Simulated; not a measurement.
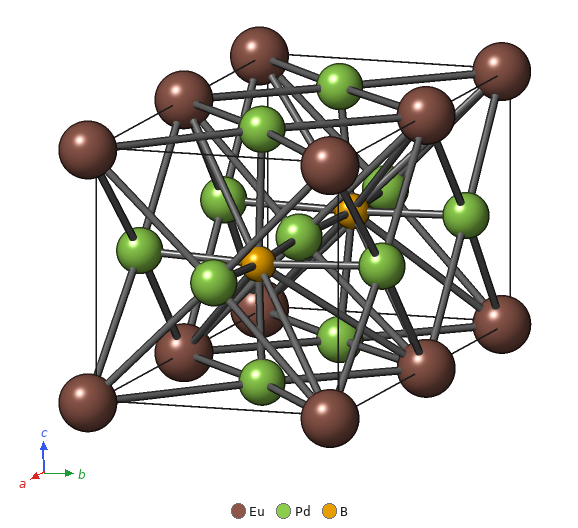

The image is a ball-and-stick drawing of a crystal, viewed slightly off an axis. The simulation cell is outlined; an atom on or near a face, edge or corner is repeated at each equivalent position.

```cif
data_structure
_symmetry_space_group_name_H-M 'P 1'
_symmetry_Int_Tables_number 1
_cell_length_a 8.3295
_cell_length_b 4.1548
_cell_length_c 4.1681
_cell_angle_alpha 89.780
_cell_angle_beta 89.954
_cell_angle_gamma 89.958
_cell_volume 144.25
loop_
_atom_site_label
_atom_site_type_symbol
_atom_site_fract_x
_atom_site_fract_y
_atom_site_fract_z
_atom_site_occupancy
Eu1 Eu 0.02033 0.97975 0.99641 1
Eu2 Eu 0.49935 0.00723 0.00265 1
Pd1 Pd 0.00171 0.48671 0.49556 1
Pd2 Pd 0.49876 0.48229 0.48901 1
Pd3 Pd 0.24924 0.99444 0.51312 1
Pd4 Pd 0.76041 0.00982 0.50390 1
Pd5 Pd 0.24071 0.46697 0.98725 1
Pd6 Pd 0.74753 0.50544 0.00929 1
B1 B 0.23870 0.51682 0.49691 1
B2 B 0.74857 0.49225 0.47679 1
```

The calculation used DFT, PAW plane waves, PBE, with a plane-wave cutoff of 420 eV, 2×4×4 k-points, Gaussian smearing of 0.035 eV, collinear spins.

Describe the magnetic solution.

In the lowest state found: ferromagnetic (within this cell). Site moments: 2 Eu +6.5 to +6.6 μB. The net spin moment of the whole cell is 13.5 μB, including what lies between the atoms and on sites without an arrow.

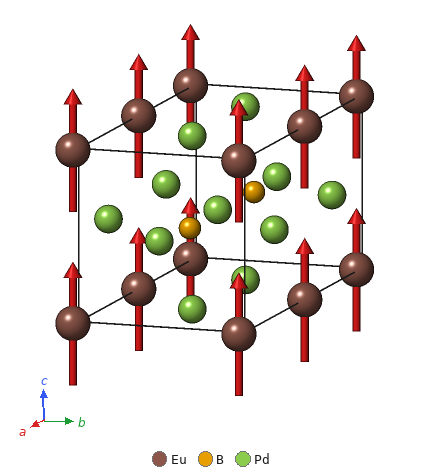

Arrows are the site magnetic moments above 0.25 μB (those induced on non-metal atoms are left out); longer means larger, and red and blue are up and down (without spin-orbit coupling the axis itself is arbitrary).

Provenance: a known structure type with the cell strained and the atoms shaken on purpose; not relaxed. It was run through an electronic-structure code as a DFT input.

At this level of theory the cell isn't at rest (compressed, at 26 GPa and force components up to 1.9 eV/Å), so its distances can differ from those at equilibrium, the more so the softer the solid, and its magnetic state may change on relaxation.

Time and hardware: the run behind this (10 atoms in its input) took 63 s on 2 threads (processor not recorded). The program was a development build.
